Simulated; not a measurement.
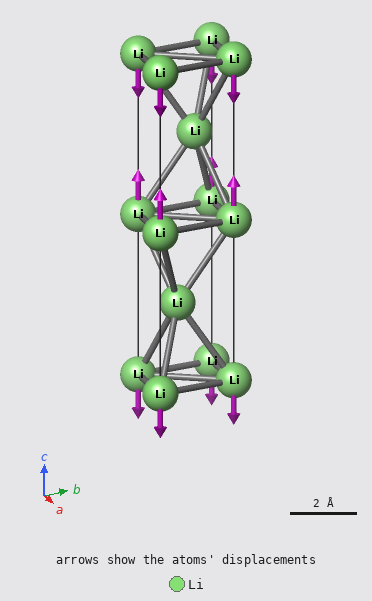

One vibrational mode of a crystal of Li (a generated structure) at the zone centre. The purple arrows are the displacements of the atoms (eigenvector over the root of the mass), of arbitrary overall length and sign. The picture is a ball-and-stick view of the cell of the calculation, seen slightly off an axis.

Theory: DFT PBE, scalar-relativistic, plane waves, PAW.

The input:
```yaml
crystal:
  lattice:
    - [3.0585656621, 0.0, 0.0]
    - [-1.5292828311, 2.6487955625, 0.0]
    - [0.0, 0.0, 10.0118622408]
  atoms:
    - { symbol: Li, position: [0.0, 0.0, 0.5] }
    - { symbol: Li, position: [0.6666666667, 0.3333333333, 0.25] }
    - { symbol: Li, position: [0.3333333333, 0.6666666667, 0.75] }
    - { symbol: Li, position: [0.0, 0.0, 0.0] }
basis:
  ecutwfc: 420
kpoints:
  mp_grid: { grid: [18, 18, 6] }
hamiltonian:
  xc: pbe
scf:
  occupations: { method: fermi_dirac, width: 0.15 }
output:
  eigenvalues: true
phonons:
  method: dfpt
  eigenvectors: true
  qmesh: [3, 3, 1]
  temperatures: { t_max: 1000, t_step: 100 }
  qpath:
    path:
      - [[0.0, 0.0, 0.0], [0.5, 0.0, 0.0], [0.33333333, 0.33333333, 0.0], [0.0, 0.0, 0.0], [0.0, 0.0, 0.5], [0.5, 0.0, 0.5], [0.33333333, 0.33333333, 0.5], [0.0, 0.0, 0.5]]
      - [[0.5, 0.0, 0.5], [0.5, 0.0, 0.0]]
      - [[0.33333333, 0.33333333, 0.5], [0.33333333, 0.33333333, 0.0]]
    npoints: 8
```

Command:
```bash
dft run input.yaml --threads 1 --pin off --max-ram 2560MiB --backend cpu --events-out ev --progress --plain --runs-dir out
```

The frequencies depend somewhat on the k-mesh and the smearing.

**Describe the mode and give its frequency.**

This is the B₂u mode at 6.91 THz, optical level 5 of 6, counted from below, silent by symmetry (neither infrared- nor Raman-active). The Li (2d) atoms stay at rest; all motion is along c; atoms of one kind move against one another, with no net shift of their sublattice.

Run time: the PBE phonon run behind this took 18 min of wall time on one thread of Arm Neoverse N1, with a peak memory of 1.7 GiB. The host was shared, so the time is rough. The program was a development build.
